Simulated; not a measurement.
**How much does Os in Ru(0001), 2x2 scatter?**

Aim: the resistance that Os in Ru(0001), 2x2 adds to the host.

Calculated with an electronic-structure code; plane-wave DFT, PBE, PAW files; ballistic transport by layer matching (Landauer), zero bias; PAW set soft_1, in the first sound run; inputs show where later runs differ.

## 1. Set-up

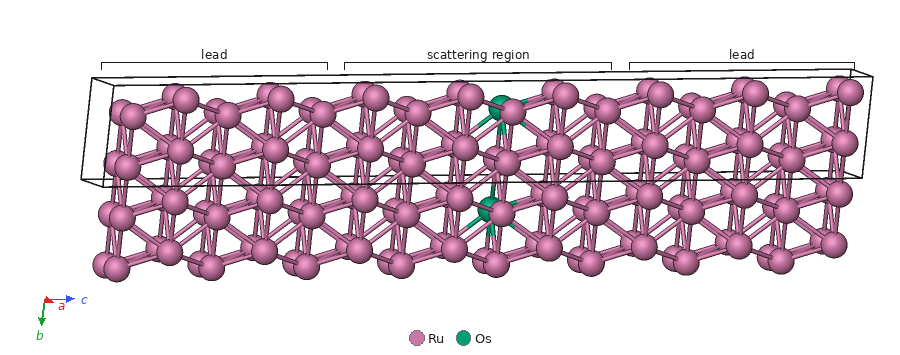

The starting structure, seen from the side, with the c axis across the page (ruthenium pink, osmium teal). 1×2×1 cells are drawn.

The cell holds 64 atoms: 63 Ru and 1 Os. Cell: a = 5.412 Å, b = 5.412 Å, c = 34.255 Å, α = 90.0°, β = 90.0°, γ = 120.0°. It derives from Ru. Regions: lead, 40 atoms (40 Ru); scattering region, 24 atoms (23 Ru and 1 Os). The structure is stacked along c, and the current runs across the ab planes.

## 2. Transmission at ideal sites

The defect sits in one plane of the supercell, all atoms on ideal sites; the layers about the cell's end are the lead. The mesh across the current, 12×12, is finer than the density's, because channels open and close sharply across the zone. Energies from -0.1 to 0.1 eV in steps of 0.05 eV are too few for the program's thermal sum, so it prints no conductance; for a metal the transmission near the Fermi level serves, at a fraction of the cost.

File input.yaml:

```yaml
crystal:
  lattice:
    - [5.4116, 0.0, 0.0]
    - [-2.7058, 4.6865830751, 0.0]
    - [0.0, 0.0, 34.2552]
  atoms:
    - { symbol: Ru, position: [0.1666666667, 0.3333333333, 0.03125] }
    - { symbol: Ru, position: [0.1666666667, 0.8333333333, 0.03125] }
    - { symbol: Ru, position: [0.6666666667, 0.3333333333, 0.03125] }
    - { symbol: Ru, position: [0.6666666667, 0.8333333333, 0.03125] }
    - { symbol: Ru, position: [0.3333333333, 0.1666666667, 0.09375] }
    - { symbol: Ru, position: [0.3333333333, 0.6666666667, 0.09375] }
    - { symbol: Ru, position: [0.8333333333, 0.1666666667, 0.09375] }
    - { symbol: Ru, position: [0.8333333333, 0.6666666667, 0.09375] }
    - { symbol: Ru, position: [0.1666666667, 0.3333333333, 0.15625] }
    - { symbol: Ru, position: [0.1666666667, 0.8333333333, 0.15625] }
    - { symbol: Ru, position: [0.6666666667, 0.3333333333, 0.15625] }
    - { symbol: Ru, position: [0.6666666667, 0.8333333333, 0.15625] }
    - { symbol: Ru, position: [0.3333333333, 0.1666666667, 0.21875] }
    - { symbol: Ru, position: [0.3333333333, 0.6666666667, 0.21875] }
    - { symbol: Ru, position: [0.8333333333, 0.1666666667, 0.21875] }
    - { symbol: Ru, position: [0.8333333333, 0.6666666667, 0.21875] }
    - { symbol: Ru, position: [0.1666666667, 0.3333333333, 0.28125] }
    - { symbol: Ru, position: [0.1666666667, 0.8333333333, 0.28125] }
    - { symbol: Ru, position: [0.6666666667, 0.3333333333, 0.28125] }
    - { symbol: Ru, position: [0.6666666667, 0.8333333333, 0.28125] }
    - { symbol: Ru, position: [0.3333333333, 0.1666666667, 0.34375] }
    - { symbol: Ru, position: [0.3333333333, 0.6666666667, 0.34375] }
    - { symbol: Ru, position: [0.8333333333, 0.1666666667, 0.34375] }
    - { symbol: Ru, position: [0.8333333333, 0.6666666667, 0.34375] }
    - { symbol: Ru, position: [0.1666666667, 0.3333333333, 0.40625] }
    - { symbol: Ru, position: [0.1666666667, 0.8333333333, 0.40625] }
    - { symbol: Ru, position: [0.6666666667, 0.3333333333, 0.40625] }
    - { symbol: Ru, position: [0.6666666667, 0.8333333333, 0.40625] }
    - { symbol: Ru, position: [0.3333333333, 0.1666666667, 0.46875] }
    - { symbol: Ru, position: [0.3333333333, 0.6666666667, 0.46875] }
    - { symbol: Ru, position: [0.8333333333, 0.1666666667, 0.46875] }
    - { symbol: Ru, position: [0.8333333333, 0.6666666667, 0.46875] }
    - { symbol: Os, position: [0.1666666667, 0.3333333333, 0.53125] }
    - { symbol: Ru, position: [0.1666666667, 0.8333333333, 0.53125] }
    - { symbol: Ru, position: [0.6666666667, 0.3333333333, 0.53125] }
    - { symbol: Ru, position: [0.6666666667, 0.8333333333, 0.53125] }
    - { symbol: Ru, position: [0.3333333333, 0.1666666667, 0.59375] }
    - { symbol: Ru, position: [0.3333333333, 0.6666666667, 0.59375] }
    - { symbol: Ru, position: [0.8333333333, 0.1666666667, 0.59375] }
    - { symbol: Ru, position: [0.8333333333, 0.6666666667, 0.59375] }
    - { symbol: Ru, position: [0.1666666667, 0.3333333333, 0.65625] }
    - { symbol: Ru, position: [0.1666666667, 0.8333333333, 0.65625] }
    - { symbol: Ru, position: [0.6666666667, 0.3333333333, 0.65625] }
    - { symbol: Ru, position: [0.6666666667, 0.8333333333, 0.65625] }
    - { symbol: Ru, position: [0.3333333333, 0.1666666667, 0.71875] }
    - { symbol: Ru, position: [0.3333333333, 0.6666666667, 0.71875] }
    - { symbol: Ru, position: [0.8333333333, 0.1666666667, 0.71875] }
    - { symbol: Ru, position: [0.8333333333, 0.6666666667, 0.71875] }
    - { symbol: Ru, position: [0.1666666667, 0.3333333333, 0.78125] }
    - { symbol: Ru, position: [0.1666666667, 0.8333333333, 0.78125] }
    - { symbol: Ru, position: [0.6666666667, 0.3333333333, 0.78125] }
    - { symbol: Ru, position: [0.6666666667, 0.8333333333, 0.78125] }
    - { symbol: Ru, position: [0.3333333333, 0.1666666667, 0.84375] }
    - { symbol: Ru, position: [0.3333333333, 0.6666666667, 0.84375] }
    - { symbol: Ru, position: [0.8333333333, 0.1666666667, 0.84375] }
    - { symbol: Ru, position: [0.8333333333, 0.6666666667, 0.84375] }
    - { symbol: Ru, position: [0.1666666667, 0.3333333333, 0.90625] }
    - { symbol: Ru, position: [0.1666666667, 0.8333333333, 0.90625] }
    - { symbol: Ru, position: [0.6666666667, 0.3333333333, 0.90625] }
    - { symbol: Ru, position: [0.6666666667, 0.8333333333, 0.90625] }
    - { symbol: Ru, position: [0.3333333333, 0.1666666667, 0.96875] }
    - { symbol: Ru, position: [0.3333333333, 0.6666666667, 0.96875] }
    - { symbol: Ru, position: [0.8333333333, 0.1666666667, 0.96875] }
    - { symbol: Ru, position: [0.8333333333, 0.6666666667, 0.96875] }
kpoints:
  mp_grid: { grid: [5, 5, 1] }
hamiltonian:
  xc: pbe
  pseudopotentials: { kind: paw, paw: { folder: soft_1 } }
scf:
  occupations: { method: fermi_dirac, width: 0.1 }
output:
  transmission: { leads: [[0, 8]], kmesh: [12, 12], e_range: [-0.1, 0.1], de: 0.05 }
  write_potential: true
  write_density: true
  volumetric_format: npy
  elf: true
```

On the command line:

```console
> dft run input.yaml --threads 4 --pin off --max-ram 15360MiB --backend cpu --events-out ev --progress --plain --runs-dir out
```

Numbers of over 12 decimals in the logs are rounded to 6 here.

Log:

```text
Engine: dft, aarch64-unknown-linux-gnu
Pseudopotentials: kind: paw
Pseudopotential: Ru, paw, valence charge 16, recommended cutoff 420 eV (normal), soft_1/Ru.paw
Pseudopotential: Os, paw, valence charge 16, recommended cutoff 420 eV (normal), soft_1/Os.paw
Functional definition: PBE
  parameter kappa = 0.804
  parameter beta = 0.066725
  exchange = pbe_x(kappa = kappa, mu = beta*pi^2/3)
  correlation = pbe_c(beta = beta)
Crystal: 64 atoms, lattice volume = 868.777 Å³
Basis set: ecut = 420 eV, 16909 PW (Γ)
Bands: 615, of which v1, the nominal top of the filled ones, is band 512 counted from 1 (511 counted from 0)
Symmetry: 12 space group operations
Space group: P-6m2 (ITA 187), of the structure as read, at distance tolerance 9.5e-5 Å
k-points: 5 of 25 (time reversal used)
Non-local potential: Ru, projectors of the file, l = 0: 3, l = 1: 2, l = 2: 2, l = 3: 1
Non-local potential: Os, projectors of the file, l = 0: 3, l = 1: 2, l = 2: 2, l = 3: 1
PAW form: soft (Blöchl's): semilocal exchange-correlation on the pseudo side does not see the compensation charge
PAW one-centre angular grid: Ru, 590 points (default); XC on 64 Gauss nodes
PAW one-centre angular grid: Os, 590 points (default); XC on 64 Gauss nodes
Initial density: superposition of atomic densities (chi_scale 0.1, normalization cell)
Initial wavefunctions: pseudopotential atomic-orbital guess
Functional: x = pbe(κ = 0.804, μ = 0.219515), c = pbe(β = 0.066725)
SCF iter   1: F=—  HF=-381786.559860 eV  |F-HF|=—  |Δ(HF+E_count)|=         —  Δρ=1.23e-1  dr2=1.34e2  ethr=3.10e-3  ⟨swp⟩=5.0  Hψ=9939  notcnv=0  defer=1
preconditioner: auto → Kerker (q_TF=auto, 2.804 Å⁻¹)  [metal: Δε(μ)=0.011 eV  Ē_g=5.293 eV  σ=0.100 eV  W_gap=0.03  n_scr=348 (ndim 8)  ℏωp=28.5 eV  f_vac=0.000  D(μ)=57.69/eV (n_scr^D=558)]
SCF iter   2: F=—  HF=-381754.804255 eV  |F-HF|=—  |Δ(HF+E_count)|=    3.18e1  Δρ=5.94e-2  dr2=3.04e1  ethr=3.10e-3  ⟨swp⟩=2.4  Hψ=6007  notcnv=0  defer=41
SCF iter   3: F=—  HF=-381746.372154 eV  |F-HF|=—  |Δ(HF+E_count)|=    8.43e0  Δρ=9.57e-3  dr2=3.65e-1  ethr=2.97e-3  ⟨swp⟩=2.4  Hψ=5471  notcnv=0  defer=36
SCF iter   4: F=—  HF=-381746.444006 eV  |F-HF|=—  |Δ(HF+E_count)|=   7.19e-2  Δρ=1.29e-3  dr2=1.15e-2  ethr=3.57e-5  ⟨swp⟩=2.0  Hψ=4674  notcnv=0  defer=37
SCF iter   5: F=—  HF=-381746.444580 eV  |F-HF|=—  |Δ(HF+E_count)|=   5.74e-4  Δρ=3.00e-4  dr2=5.60e-4  ethr=1.12e-6  ⟨swp⟩=2.0  Hψ=5198  notcnv=0  defer=37
SCF iter   6: F=—  HF=-381746.444675 eV  |F-HF|=—  |Δ(HF+E_count)|=   9.48e-5  Δρ=6.41e-5  dr2=1.10e-4  ethr=5.47e-8  ⟨swp⟩=2.0  Hψ=3046  notcnv=0  defer=37
SCF iter   7: F=—  HF=-381746.444690 eV  |F-HF|=—  |Δ(HF+E_count)|=   1.46e-5  Δρ=1.80e-5  dr2=5.98e-6  ethr=1.08e-8  ⟨swp⟩=1.0  Hψ=3031  notcnv=0  defer=37
SCF iter   8: F=—  HF=-381746.447064 eV  |F-HF|=—  |Δ(HF+E_count)|=   2.37e-3  Δρ=3.27e-6  dr2=1.74e-6  ethr=5.84e-10  ⟨swp⟩=1.0  Hψ=3039  notcnv=0  defer=37
SCF iter   9: F=—  HF=-381746.447064 eV  |F-HF|=—  |Δ(HF+E_count)|=   1.55e-8  Δρ=1.02e-6  dr2=1.29e-7  ethr=1.70e-10  ⟨swp⟩=1.0  Hψ=3031  notcnv=0  defer=37
SCF iter  10: F=-381746.447064 eV  HF=-381746.447064 eV  |F-HF|=1.04e-8  |Δ(HF+E_count)|=  2.33e-10  Δρ=2.15e-7  dr2=1.05e-8  ethr=9.77e-12  ⟨swp⟩=7.2  Hψ=5021  notcnv=0
SCF 1 converged in 10 iterations: F = -381746.447064 eV  dr2 = 1.05e-8
  greatest PAW one-centre occupation: 1.000 electrons in one spin orbital (limit 2), on the Os atom at site 32 (counted from 0), in its partial waves of l = 0
transmission: 120 of 1197 steps passed
transmission: 240 of 1197 steps passed
[...]
transmission: 1197 of 1197 steps passed
SCF converged after 10 iterations
Free energy (F): -381746.447064 eV
Harris-Foulkes:  -381746.447064 eV  (|F-HF|=1.04e-8)
Internal energy: -381744.359706 eV  (E = F + TS)
E sigma→0 (E₀):  -381745.403385 eV
Entropy (-TS):   -2.087358 eV (-32.615 meV/atom)
Fermi energy:    23.420958 eV
--- Per-component energies (eV) ---
  E_band       = -3585.774657
  E_kinetic    = 29501.623678
  E_local      = -80870.936710  (includes V_loc(G=0)·N_el)
  E_nonlocal   = 26182.269778
  E_hartree    = 26837.509862
  E_xc         = -10954.769880
  E_vxc        = -13805.024290  (∫ρ·V_xc dr)
  E_paw        = -229641.527528  (= ΣΔE_a)
  E_vpaw       = -18268.769702  (= ΣTr[D̂ρ^β])
  E_aug_tail   = 0.039761  (compensation charges beyond the density's cutoff)
  E_ewald      = -142798.568668
  E_smearing   = -2.087358  (= −TS)
  E_closure    = 0.000000  (closes the sum)
  Σ components = -381746.447064   (vs F -381746.447064, Δ=0.00e0)
--- Band table (eV; the first three rows and the last of 5) ---
  k-point 0: bands = [... 508 lower, 24.1646, 24.1678, 24.1689, 24.1689, 24.1951, 24.1951, 24.3345, 24.3345, ... 99 higher]
  k-point 1: bands = [... 508 lower, 23.5361, 23.8862, 23.8959, 23.9393, 23.9426, 23.9535, 23.9551, 23.9660, ... 99 higher]
  k-point 2: bands = [... 508 lower, 23.0931, 23.1541, 23.2081, 23.2094, 23.2687, 23.2701, 23.4488, 23.4539, ... 99 higher]
  k-point 4: bands = [... 508 lower, 23.0208, 23.0638, 23.0698, 23.0707, 23.0792, 23.3913, 23.3967, 23.4008, ... 99 higher]
--- Transmission ---
  basis      : 223 plane waves across, 63 finite elements along
  points     : 19, standing for a mesh of 12 x 12
  energies   : 5 from -0.100000 to 0.100000 eV about the Fermi level, 0.050000 eV apart; the leads are filled to 0.000000 eV, and channels, transmission and decay are at 0.000000 eV
  crystal 0  : Ru8, at the sites [0, 8], period 4.2819 Å, over 32.11 Å; its Hamiltonian steps by up to 0.3 meV
    offset         : up to 0.0000 Å between an atom of the period and one for which it stands
    channels       : 5.930556e0 a spin
    conductance    : none, the energies end too early or step too widely for 300 K: set another output.transmission.e_range or a lower de, or, where they end at an eighth of basis.ecutwfc, a higher one
  junction   : crystal 0 to crystal 0, 1.44 to 31.42 Å
    transmission   : 5.777631e0 a spin
    conductance    : none, the energies end too early or step too widely for 300 K: set another output.transmission.e_range or a lower de, or, where they end at an eighth of basis.ecutwfc, a higher one
```

It took 7.8 min on 4 threads of Arm Neoverse V1, shared host; peak memory 8.2 GiB.

The column dr2 measures how far the density is from self-consistency, as an energy; F and HF (Harris–Foulkes) agree once it is small.

Numbers from this step:

```yaml
free_energy: -381746.4471 eV
energy_at_zero_smearing: -381745.4034 eV
fermi_energy: 23.42 eV
cell_area: 25.36 Å²
transmission_per_spin_nearest_the_fermi_level: 5.778
open_channels_per_spin_nearest_the_fermi_level: 5.931
step_of_the_lead_s_potential: 0.3 meV
```

Per spin. Transmission, zone mean against energy, zero at the Fermi level:

```csv
energy (eV),"transmission, zone mean"
-0.1000,5.57
-0.0500,5.90
0.0000,5.78
0.0500,5.65
0.1000,5.11
```

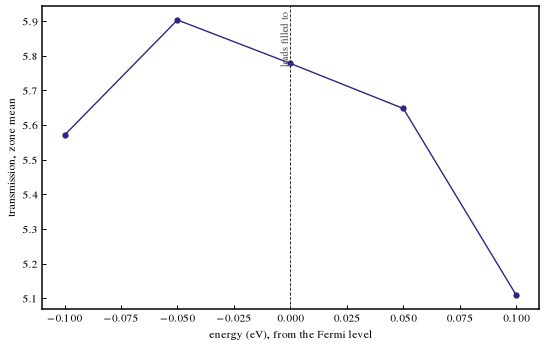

Transmission, zone mean against energy.

Per spin. Open channels, zone mean, lead against energy, zero at the Fermi level:

```csv
energy (eV),"open channels, zone mean, lead"
-0.1000,5.64
-0.0500,6.01
0.0000,5.93
0.0500,5.81
0.1000,5.22
```

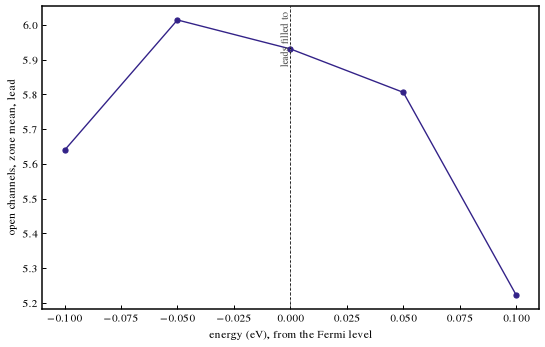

Open channels, zone mean, lead, plotted against energy.

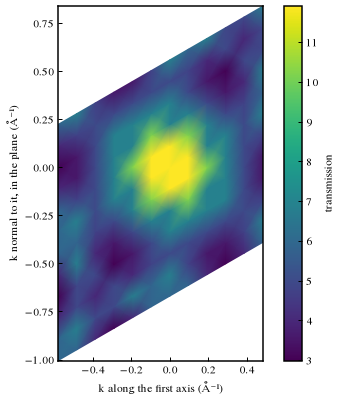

Transmission over k1 and k2. At 0.0000 eV from the Fermi level.

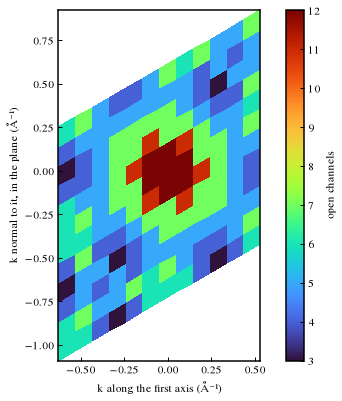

Open channels over k1 and k2. At 0.0000 eV from the Fermi level.

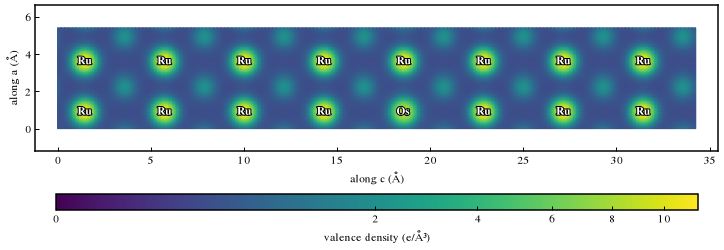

Valence density in the ca plane at fractional y = 0.333, with atoms of Ru and Os within 0.2 Å of it. It is the smooth field of the valence electrons, not physical close to the nuclei. The colour scale is stretched toward low values.

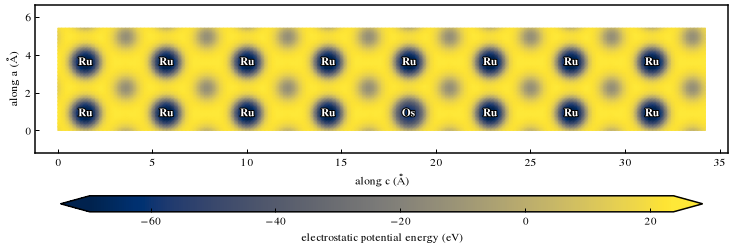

Electrostatic potential energy in the ca plane at fractional y = 0.333, with atoms of Ru and Os within 0.2 Å of it. With pseudopotentials it is smooth inside the atoms' cores, unlike the true potential.

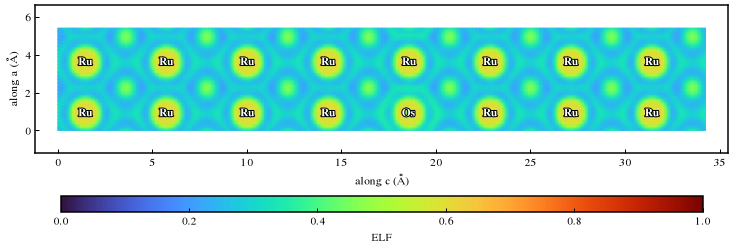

ELF in the ca plane at fractional y = 0.333, with atoms of Ru and Os within 0.2 Å of it. It is the smooth field of the valence electrons, not physical close to the nuclei.

Over the solved energies the transmission per spin lies between 5.11 and 5.90, out of 5.72 channels of the lead on average (up to 6.01).

## 3. Resistance at ideal sites

This step: plane-wave DFT, PBE, PAW files; ballistic transport by layer matching (Landauer), zero bias; area resistance of the defect plane and resistivity an atomic per cent; PAW set soft_1.

This step gave:

- area resistance: 0.01347 fΩ m²
- T over the leads' mean channel count: 0.9762
- resistivity per at.% scaled from this dense plane, with the factor 3/4 for isotropic scattering: 0.1887 µΩ cm

Averaged over the energies near the Fermi level, 97.6 % of the channels pass, which makes 0.0135 fΩ m².

By hand, with T and the leads' channels N averaged over the energies near the Fermi level: RA = A (h/2e²)(1/T − 1/N) = 25.36×10⁻²⁰ m² × 12 906 Ω × (1/5.776 − 1/5.917) = 0.0135 fΩ m². Per atomic per cent: RA × A / V_atom × 0.01 × 3/4 = 0.189 µΩ cm, with the host's V_atom = 13.57 Å³.

(Part 1 of 3 ends here.)

[Logs are printed without paths, hosts, clocks, repeated set-up lines and the standing remarks that a program may print on its own settings, such as how far it seeks lower states.]

[Hosts, paths, dates, database ids (printed as entryN), source tags and the programs' standing remarks are cut or masked in the printed files.]
